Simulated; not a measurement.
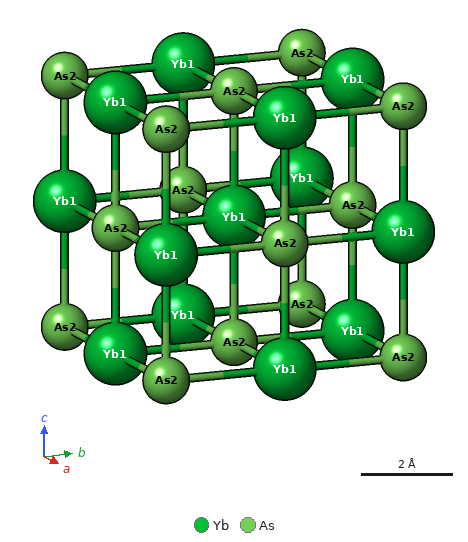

*The input geometry (ball-and-stick view of the cell 4 times as large as that of the calculation, set on its symmetry axes, seen slightly off an axis; atoms are numbered from 1 in the order of the input).*

**YbAs: single-point calculation (part 1 of 3)**

The run: single-point calculation of YbAs (2 atoms in the cell). Method and program: DFT, PBE, paw_fr, spin-orbit coupling, Ueff = 6 eV on Yb f.

The structure was built on a prototype by a generator; it need not be a known phase. The run did not end well. Figures and captions count atoms from 1; the log counts them from 0 in places.

## The program's output
```
Warning: output.stress: scf.convergence.dr2_threshold = 1e-7 eV (the SCF's general default) is looser than the 2e-10 eV advised for a printed stress (1e-10 eV for each atom of the cell: 2). What an SCF threshold leaves in a stress goes as its square root, and in the free energy as the threshold itself, and one threshold admits the most on a small cell: of the crystals measured, under no hybrid functional and no lock of the moments, on runs that ended without the residual-converged pass, on stresses that held no estimate of that error, the worst erred by over 100 MPa in a component at 1e-7 eV an atom and by under 5 at 1e-10. Set scf.convergence.dr2_threshold to 2e-10 eV or tighter. The threshold is an SCF's pass mark: one that does not reach it within its budget of iterations ends unconverged, or closes short of it on a stop that the run arms, and scf.convergence.dr2_threshold's page says what that costs each kind of run
Yb: projections on atomic orbitals take those of the free atom [Kr 4d10] 4f14 5s2 5p6 5d0 6s2, of charge +0.00 (hamiltonian.pseudopotentials.projection_atoms); the dataset's partial waves leave at most 1.3e-4 of an orbital's norm unspanned inside its sphere
As: projections on atomic orbitals take those of the free atom [Ar] 3d10 4s2 4p3, of charge +0.00 (hamiltonian.pseudopotentials.projection_atoms); the dataset's partial waves leave at most 1.3e-9 of an orbital's norm unspanned inside its sphere
Engine: dft, aarch64-unknown-linux-gnu
Pseudopotentials: kind: paw_fr
Pseudopotential: Yb, paw_fr, valence charge 24, recommended cutoff 420 eV (normal), Yb.paw#standard-fr
Pseudopotential: As, paw_fr, valence charge 15, recommended cutoff 420 eV (normal), As.paw#standard-fr
Functional definition: PBE
  parameter kappa = 0.804
  parameter beta = 0.06672455060314922
  exchange = pbe_x(kappa = kappa, mu = beta*pi^2/3)
  correlation = pbe_c(beta = beta)
Crystal: 2 atoms, lattice volume = 46.250 Å³
Basis set: ecut = 420 eV, 893 PW (Γ), exchange–correlation on 54×54×54 points (8 copies of the dense FFT grid, shifted against one another)
Bands: 48, of which v1, the nominal top of the filled ones, is band 39 counted from 1 (38 counted from 0)
Symmetry: 8 space group operations + 8 with time reversal
Magnetic group: BNS 139.537 (UNI 1197), of the structure as read, at distance tolerance 3.6e-5 Å
k-points: 59 of 512 (time reversal used)
Projection manifold: j_resolved (fully-relativistic pseudo-atomic orbitals)
Non-local potential: Yb, projectors of the file, l = 0: 3, l = 1: 4, l = 2: 4, l = 3: 6
Non-local potential: As, projectors of the file, l = 0: 2, l = 1: 4, l = 2: 6, l = 3: 2
PAW form: soft (Blöchl's): semilocal exchange-correlation on the pseudo side does not see the compensation charge
PAW one-centre angular grid: Yb, 590 points (default); XC on 64 Gauss nodes
PAW one-centre angular grid: As, 590 points (default); XC on 64 Gauss nodes
Initial density: superposition of atomic densities (chi_scale 0.1, normalization cell)
Starting moments: Σ|m| = 1 μB on 1 of 2 sites
Initial wavefunctions: pseudopotential atomic-orbital guess
Functional: x = pbe(κ = 0.804, μ = 0.2195149727645171), c = pbe(β = 0.06672455060314922)
```

Timing: the run behind this (2 atoms in its input) was stopped at its time limit after 60 s of wall time on 4 threads of Arm Neoverse V2, with a peak memory of 0.85 GiB. The command was `dft run input.yaml --threads 4 --pin off --max-ram 6144MiB --backend cpu --events-out ev --progress --plain --runs-dir out`. The host was shared, so the time is rough. The program was a development build.
